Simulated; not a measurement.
**What a change does: single-point calculation on Sc**

System: Sc (slab, 2 atoms in the cell).
Method of the first run: DFT, LDA, all-electron LAPW, scalar-relativistic, no spin polarisation.

Text and figures count atoms from 1; the logs count them from 0 in places.

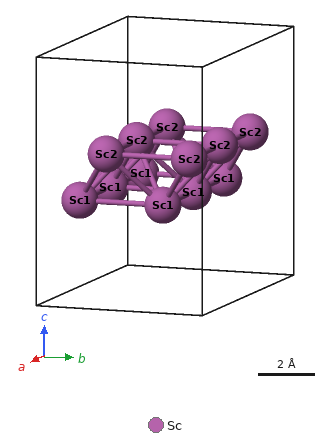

The structure (ball-and-stick view of the 3 × 2 repeat of the cell, with the vacuum cut short, seen slightly off an axis; atoms are numbered from 1 in the order of the input). An atom can appear more than once, as a periodic image.

Input file, the first run:
```yaml
crystal:
  lattice:
    - [3.1629660068, 0.0, 0.0]
    - [0.0, 3.1629660068, 0.0]
    - [0.0, 0.0, 18.2366]
  atoms:
    - { symbol: Sc, position: [0.25, 0.25, 0.4448951692] }
    - { symbol: Sc, position: [0.75, 0.75, 0.5551048308] }
  periodic: [true, true, false]
kpoints:
  mp_grid: { grid: [13, 13, 1] }
scf:
  occupations: { method: fermi_dirac, width: 0.05 }
hamiltonian:
  xc: lda
  pseudopotentials: { kind: all_electron, lapw: { basis_error: 0.001 } }
output:
  forces: true
  stress: true
  eigenvalues: true
```

Command:
```bash
dft run input.yaml --threads 1 --pin off --max-ram 3584MiB --backend cpu --events-out ev --progress --plain --runs-dir out
```

Hardware: 1 thread of Intel Xeon (Granite Rapids), 32 GiB of memory available, shared host.

Output, shortened to warnings, some set-up lines, iterations and results (the first run):
```
Warning: crystal.periodic: the lattice vector that does not repeat stood 0.000° off the slab's normal, 18.237 Å along it as the deck builds it. The run solves the slab on a vector along the normal, 27.820 Å long, with every atom where it was (on the deck's vector they left 16.23 Å outside them, and the widest stretch free of ions among them is 2.01 Å). A fractional position that the run reports …
Basis set: ecut = 173.6582528362245 eV, 1479 PW (Γ), exchange–correlation at level 2
Symmetry: 16 space group operations
k-points: 28 of 169
Initial density: superposition of atomic densities (neutral atoms: chi_scale 0, normalization atom)
[...]
SCF iter   1: F=—  HF=-41498.557057 eV  |F-HF|=—  |Δ(HF+E_count)|=         —  Δρ=2.00e-2  dr2=8.88e0  ethr=4.02e-2  ⟨swp⟩=2.1  Hψ=3250  notcnv=0
SCF iter   2: F=—  HF=-41500.246809 eV  |F-HF|=—  |Δ(HF+E_count)|=    1.69e0  Δρ=3.42e-2  dr2=3.65e1  ethr=4.02e-2  ⟨swp⟩=5.4  Hψ=1862  notcnv=0  defer=13  recentre
SCF iter   3: F=—  HF=-41496.566821 eV  |F-HF|=—  |Δ(HF+E_count)|=    3.68e0  Δρ=9.31e-3  dr2=2.31e0  ethr=4.02e-2  ⟨swp⟩=3.0  Hψ=1648  notcnv=0
SCF iter   4: F=—  HF=-41496.111165 eV  |F-HF|=—  |Δ(HF+E_count)|=   4.56e-1  Δρ=3.10e-3  dr2=3.86e-1  ethr=1.05e-2  ⟨swp⟩=2.6  Hψ=1477  notcnv=0
SCF iter   5: F=—  HF=-41496.062234 eV  |F-HF|=—  |Δ(HF+E_count)|=         —  Δρ=1.61e-3  dr2=1.09e-1  ethr=1.75e-3  ⟨swp⟩=2.7  Hψ=1483  notcnv=0  defer=1
SCF iter   6: F=—  HF=-41496.047134 eV  |F-HF|=—  |Δ(HF+E_count)|=   1.51e-2  Δρ=1.01e-3  dr2=3.82e-2  ethr=4.95e-4  ⟨swp⟩=3.2  Hψ=1618  notcnv=0  defer=1
SCF iter   7: F=—  HF=-41496.042347 eV  |F-HF|=—  |Δ(HF+E_count)|=   4.79e-3  Δρ=2.26e-4  dr2=2.24e-3  ethr=1.06e-5  ⟨swp⟩=3.0  Hψ=2370  notcnv=0
SCF iter   8: F=—  HF=-41496.042049 eV  |F-HF|=—  |Δ(HF+E_count)|=   2.99e-4  Δρ=4.17e-5  dr2=1.98e-5  ethr=1.02e-5  ⟨swp⟩=3.0  Hψ=1576  notcnv=0
SCF iter   9: F=—  HF=-41496.042050 eV  |F-HF|=—  |Δ(HF+E_count)|=   1.33e-6  Δρ=1.20e-5  dr2=1.29e-6  ethr=8.99e-8  ⟨swp⟩=3.3  Hψ=1477  notcnv=0
SCF iter  10: F=—  HF=-41496.042050 eV  |F-HF|=—  |Δ(HF+E_count)|=   5.26e-7  Δρ=4.00e-6  dr2=2.36e-7  ethr=5.87e-9  ⟨swp⟩=3.4  Hψ=1518  notcnv=0
SCF iter  11: F=-41496.042050 eV  HF=-41496.042050 eV  |F-HF|=2.42e-8  |Δ(HF+E_count)|=   3.60e-8  Δρ=1.62e-6  dr2=6.81e-8  ethr=1.07e-9  ⟨swp⟩=3.1  Hψ=1507  notcnv=0
SCF 1 converged in 11 iterations: F = -41496.042050 eV  dr2 = 6.81e-8
SCF converged after 11 iterations
Free energy (F): -41496.042050 eV
Harris-Foulkes:  -41496.042050 eV  (|F-HF|=2.42e-8)
Internal energy: -41495.986629 eV  (E = F + TS)
E sigma→0 (E₀):  -41496.014340 eV
Entropy (-TS):   -0.055421 eV (-27.711 meV/atom)
Fermi energy:    -3.107932 eV
--- Per-component energies (eV) ---
  E_band       = -602.356506
  E_kinetic    = 41831.831432
  E_xc         = -2031.076301
  E_electrostatic = -81296.741761  (all electrons and nuclei)
  E_smearing   = -0.055421  (= −TS)
  E_closure    = 0.000000  (closes the sum)
  E_atoms      = -41487.480998  (free atoms, spherical and without spin; not in F)
  Σ components = -41496.042050   (vs F -41496.042050, Δ=0.00e0)
  Basis errors (estimates in eV, not in F): energy 4.1e-4 per atom: plane waves 3.7e-4 (2.3e-4 summed), levels above the bands 1.9e-18, relativity 2.0e-9, radial functions 3.8e-5, core shells 4.9e-8; eigenvalues (radial functions only) 7.7e-7; not estimated: angular momenta, meshes, grids; target …
--- Forces (eV/Å), atoms counted from 1 ---
  atom   1  Sc     0.00000000     0.00000000     0.00468551
  atom   2  Sc     0.00000000     0.00000000    -0.00468551
  max |Σ_I F_I| component: 0.00e0 eV/Å
--- 2D stress c σ (N/m, compression-positive) ---
       -1.033887       0.000000       0.000000
        0.000000      -1.033887       0.000000
        0.000000       0.000000       0.000000
  P = ½ c Tr σ = -1.0339 N/m
  the weakly bound empty levels are not read free of the cell's end (augmented_plane_waves)
```

The input of the second run differs as follows (lines with − go, lines with + come):
```diff
-    - { symbol: Sc, position: [0.25, 0.25, 0.4448951692] }
-    - { symbol: Sc, position: [0.75, 0.75, 0.5551048308] }
+    - { symbol: Sc, position: [0.25, 0.25, 0.4448951692], spin: 0.2 }
+    - { symbol: Sc, position: [0.75, 0.75, 0.5551048308], spin: 0.2 }
+  mixing: { algorithm: broyden, beta: 0.1, ndim: 4 }
+magnetization:
+  spin_polarized: true
```

What does this change do to the results?

With the same functional and potentials, the second run lies 0.6 meV per atom lower. With spin allowed, the absolute moment of the cell comes to 0.59 μB. The SCF takes 36 iterations against 11. On the same kind of shared host the second run took about 4.1 times as long.

Output, shortened to warnings, some set-up lines, iterations and results (the second run):
```
Warning: crystal.periodic: the lattice vector that does not repeat stood 0.000° off the slab's normal, 18.237 Å along it as the deck builds it. The run solves the slab on a vector along the normal, 27.820 Å long, with every atom where it was (on the deck's vector they left 16.23 Å outside them, and the widest stretch free of ions among them is 2.01 Å). A fractional position that the run reports …
Basis set: ecut = 173.6582528362245 eV, 1479 PW (Γ), exchange–correlation at level 2
Symmetry: 16 space group operations
k-points: 28 of 169
Initial density: superposition of atomic densities (neutral atoms: chi_scale 0, normalization atom)
[...]
SCF iter   1: F=—  HF=-41498.549427 eV  |F-HF|=—  |Δ(HF+E_count)|=         —  Δρ=1.06e-2 (↑9.69e-3 ↓1.06e-2)  dr2=8.85e0  dr2_m=8.53e-3  M=0.033 μB ∫|m|=0.033 μB  β_m=0.11  …
SCF iter   2: F=—  HF=-41497.768861 eV  |F-HF|=—  |Δ(HF+E_count)|=   7.81e-1  Δρ=9.12e-3 (↑8.28e-3 ↓9.12e-3)  dr2=6.59e0  dr2_m=6.78e-3  M=0.033 μB ∫|m|=0.034 μB  β_m=0.14  …
SCF iter   3: F=—  HF=-41496.392434 eV  |F-HF|=—  |Δ(HF+E_count)|=    1.38e0  Δρ=6.26e-3 (↑6.15e-3 ↓6.26e-3)  dr2=3.15e0  dr2_m=7.93e-5  M=0.140 μB ∫|m|=0.140 μB  β_m=0.18  …
SCF iter   4: F=—  HF=-41496.255048 eV  |F-HF|=—  |Δ(HF+E_count)|=   1.37e-1  Δρ=3.99e-3 (↑3.61e-3 ↓3.99e-3)  dr2=1.11e0  dr2_m=1.73e-3  M=0.047 μB ∫|m|=0.047 μB  β_m=0.33  …
SCF iter   5: F=—  HF=-41496.135090 eV  |F-HF|=—  |Δ(HF+E_count)|=   1.20e-1  Δρ=2.73e-3 (↑2.60e-3 ↓2.73e-3)  dr2=6.29e-1  dr2_m=1.57e-4  M=0.050 μB ∫|m|=0.050 μB  β_m=0.40  …
[... 27 lines ...]
SCF iter  33: F=—  HF=-41496.043201 eV  |F-HF|=—  |Δ(HF+E_count)|=  8.59e-10  Δρ=9.27e-7 (↑8.94e-7 ↓9.27e-7)  dr2=4.76e-8  dr2_m=5.05e-10  M=0.593 μB ∫|m|=0.593 μB  β_m=0.40  …
SCF iter  34: F=—  HF=-41496.043201 eV  |F-HF|=—  |Δ(HF+E_count)|=   1.18e-8  Δρ=1.00e-6 (↑9.40e-7 ↓1.00e-6)  dr2=4.67e-8  dr2_m=2.97e-10  M=0.593 μB ∫|m|=0.593 μB  β_m=0.40  …
SCF iter  35: F=—  HF=-41496.043201 eV  |F-HF|=—  |Δ(HF+E_count)|=   6.89e-9  Δρ=9.47e-7 (↑9.28e-7 ↓9.47e-7)  dr2=4.42e-8  dr2_m=4.71e-11  M=0.593 μB ∫|m|=0.593 μB  β_m=0.40  …
SCF iter  36: F=-41496.043201 eV  HF=-41496.043201 eV  |F-HF|=8.37e-10  |Δ(HF+E_count)|=   5.19e-8  Δρ=8.02e-7 (↑7.72e-7 ↓8.02e-7)  dr2=3.83e-8  dr2_m=3.34e-11  M=0.593 μB …
SCF 1 converged in 36 iterations: F = -41496.043201 eV  dr2 = 3.83e-8
the search or the solves at the SCF's close seem to have found levels that the self-consistency loop had missed (the run counts 1). By its estimate they hold under 1e-12 electrons; where the run keeps them, the occupations were computed again with them
this state was not tested for a lower state beside it, because the mixer in use, unlike msr1, does not test its closes by its own steps (another_mixer; see scf.mixing.algorithm and scf.lower_state_search)
SCF converged after 36 iterations
Magnetization: 0.5927 μB (11.2963 up, 10.7037 down)
Absolute magnetization: 0.5927 μB (∫|ρ↑−ρ↓|)
Spin contamination: 0.0013 ħ² per cell (⟨S²⟩ above its minimum at these occupations)
Per-site moments (μB) at R_I (Å): [(0.21175931728438968, 1.5034686380585087), (0.21175931728438968, 1.5034686380585087)]
Free energy (F): -41496.043201 eV
Harris-Foulkes:  -41496.043201 eV  (|F-HF|=8.37e-10)
Internal energy: -41495.992947 eV  (E = F + TS)
E sigma→0 (E₀):  -41496.018074 eV
Entropy (-TS):   -0.050254 eV (-25.127 meV/atom)
Fermi energy:    -3.128843 eV
--- Per-component energies (eV) ---
  E_band       = -603.185786
  E_kinetic    = 41831.889089
  E_xc         = -2031.078859
  E_electrostatic = -81296.803177  (all electrons and nuclei)
  E_smearing   = -0.050254  (= −TS)
  E_closure    = 0.000000  (closes the sum)
  E_atoms      = -41487.480998  (free atoms, spherical and without spin; not in F)
  Σ components = -41496.043201   (vs F -41496.043201, Δ=0.00e0)
  Basis errors (estimates in eV, not in F): energy 4.1e-4 per atom: plane waves 3.7e-4 (2.3e-4 summed), levels above the bands 3.9e-19, relativity 2.1e-9, radial functions 3.8e-5, core shells 4.9e-8; eigenvalues (radial functions only) 7.9e-7; not estimated: angular momenta, meshes, grids; target …
--- Forces (eV/Å), atoms counted from 1 ---
  atom   1  Sc     0.00000000     0.00000000    -0.00045862
  atom   2  Sc     0.00000000     0.00000000     0.00045862
  max |Σ_I F_I| component: 5.42e-20 eV/Å
--- 2D stress c σ (N/m, compression-positive) ---
       -1.004170       0.000000       0.000000
        0.000000      -1.004170       0.000000
        0.000000       0.000000       0.000000
  P = ½ c Tr σ = -1.0042 N/m
  the weakly bound empty levels are not read free of the cell's end (augmented_plane_waves)
```

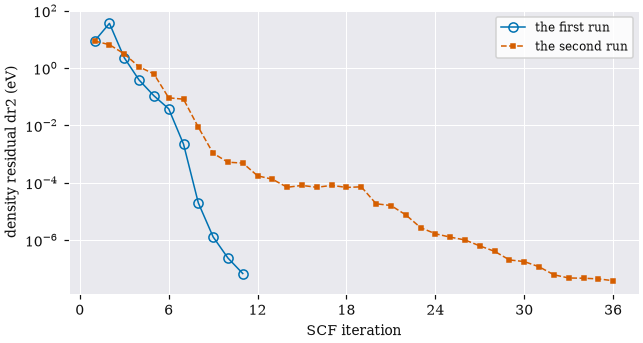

Convergence of the two runs: density residual dr2 against the SCF iteration. The first run takes 11 iterations in all, and the second run takes 36.

The two runs side by side:

```tsv
quantity	the first run	the second run
outcome	converged	converged
free energy per atom (eV)	−20748.0210	−20748.0216
energy per atom, smearing taken to zero (eV)	−20748.0072	−20748.0090
largest force (eV/Å)	0.005	0.000
SCF iterations	11	36
irreducible k-points	28	28
plane waves at Γ	1479	1479
net moment of the cell (μB)	–	0.59
absolute moment of the cell (μB)	–	0.59
wall time (shared host)	9.4 s	39 s
```

For the second run: Warnings: no lower state was ruled out.
